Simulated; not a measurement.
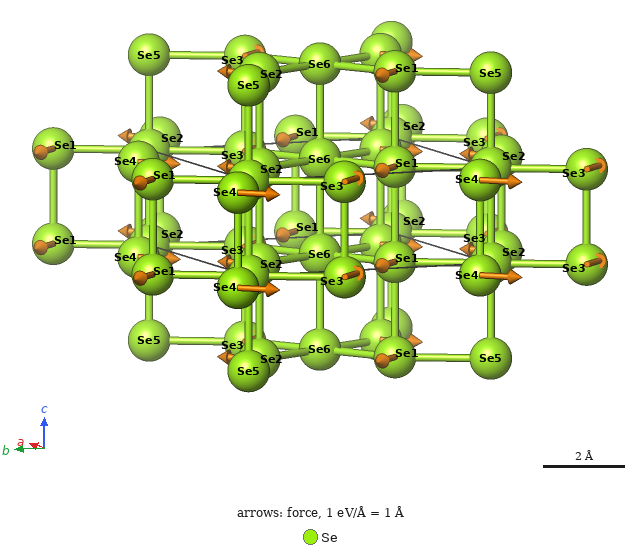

Starting geometry of a crystal of Se (a generated structure, set up in P4/mbm) (coarse preliminary run) with the computed forces as orange arrows. Style: ball-and-stick. Shown: the cell of the calculation, from a free direction.

Method: DFT PBE, scalar-relativistic, plane waves, PAW. Set-up: plane-wave cutoff 420 eV; k-point mesh 4 × 4 × 8; occupations gaussian; smearing width 0.1 eV; no spin polarisation; cell and atoms relaxed; force threshold 0.04 eV/Å; at most 70 steps.

What follows when this structure is relaxed?

It isn't relaxed: the largest force vector, on Se atoms, is 1.15 eV/Å. The atoms end up moving mostly along the starting forces (cosine between the two patterns 1.00). The energy falls by 973 meV per atom in 7 accepted moves (9 points after the start). Largest force component: 0.81 eV/Å at the start, 0.0031 eV/Å at the end. The pressure goes from 53.30 to 0.39 GPa. The line search rejected the trial step at point 6 of the run, counted from 0. The SCF was repeated once at an unchanged geometry on a basis and grid sized afresh for the cell, which shifted the energy by 3.9 meV per atom at most. The largest moves relative to the cell, 0.25 Å, are those of Se1, Se2, Se3 and Se4. Se3 goes along [1 −1 0]. The volume changes by +44.0 %, with a = b 6.528 → 7.387 Å (+13.2 %), c 2.394 → 2.692 Å (+12.5 %). Some distances before and after: Se1–Se5 2.405 → 2.803 Å, Se1–Se1 2.394 → 2.692 Å. Among the angles between lasting bonds that change: Se5–Se2–Se6 147.4° → 137.4°. The space group stays P4/mbm (No. 127). The run took 2.1 min on 1 thread of Arm Neoverse V1, with other jobs on the host, peak memory 0.48 GiB.
